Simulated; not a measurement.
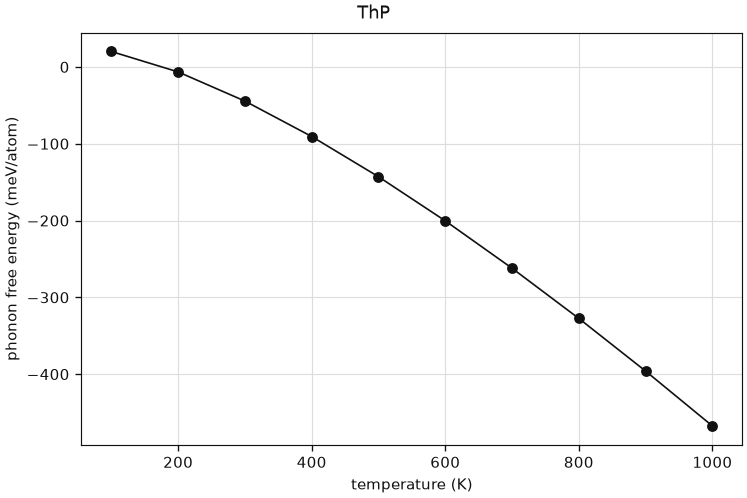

The picture above shows the phonon free energy against temperature for ThP, space group F-43m (No. 216) (cell built by us, not taken from a database).

Structure:
```
Th P
1.0
     0.00000    3.22294    3.22294
     3.22294    0.00000    3.22294
     3.22294    3.22294    0.00000
Th P
1 1
Direct
  0.00000 0.00000 0.00000
  0.25000 0.25000 0.25000
```

Computed with an electronic-structure code: plane-wave density functional theory, PAW datasets, Gaussian smearing 0.05 eV: harmonic lattice thermodynamics at fixed volume from displacements in the supercell given; kB is Boltzmann's constant. Level: r2SCAN, no spin polarisation.

- PAW set: soft_2
- wave cutoff: 500 eV
- k mesh of unit cell: 8×8×8
- supercell: (2, 2, 2)

From this curve and the settings, what does the calculation give for the phonon entropy and phonon heat capacity at the same points?

The phonon entropy rises from 2.246 kB/atom at temperature 100 K to 8.442 kB/atom at 1000 K. The phonon heat capacity rises from 1.912 kB/atom at temperature 100 K to 2.981 kB/atom at 1000 K.

```json
{"temperature (K)": "100", "phonon entropy (kB/atom)": "2.246", "phonon heat capacity (kB/atom)": "1.912"}
{"temperature (K)": "200", "phonon entropy (kB/atom)": "3.826", "phonon heat capacity (kB/atom)": "2.591"}
{"temperature (K)": "300", "phonon entropy (kB/atom)": "4.924", "phonon heat capacity (kB/atom)": "2.801"}
{"temperature (K)": "400", "phonon entropy (kB/atom)": "5.743", "phonon heat capacity (kB/atom)": "2.884"}
{"temperature (K)": "500", "phonon entropy (kB/atom)": "6.391", "phonon heat capacity (kB/atom)": "2.925"}
{"temperature (K)": "600", "phonon entropy (kB/atom)": "6.926", "phonon heat capacity (kB/atom)": "2.947"}
{"temperature (K)": "700", "phonon entropy (kB/atom)": "7.382", "phonon heat capacity (kB/atom)": "2.961"}
{"temperature (K)": "800", "phonon entropy (kB/atom)": "7.778", "phonon heat capacity (kB/atom)": "2.970"}
{"temperature (K)": "900", "phonon entropy (kB/atom)": "8.128", "phonon heat capacity (kB/atom)": "2.976"}
{"temperature (K)": "1000", "phonon entropy (kB/atom)": "8.442", "phonon heat capacity (kB/atom)": "2.981"}
```

Limits of the calculation: a metal or a gap under 0.1 eV, low and unstable modes depend on mesh and smearing.

The r2SCAN phonon run behind this took 2.4 min of wall time on 4 threads (processor not recorded). The command was `dft run input.yaml --threads 4 --pin off --max-ram 8192MiB --backend cpu --events-out ev --progress --plain --runs-dir out`. The program was a development build.
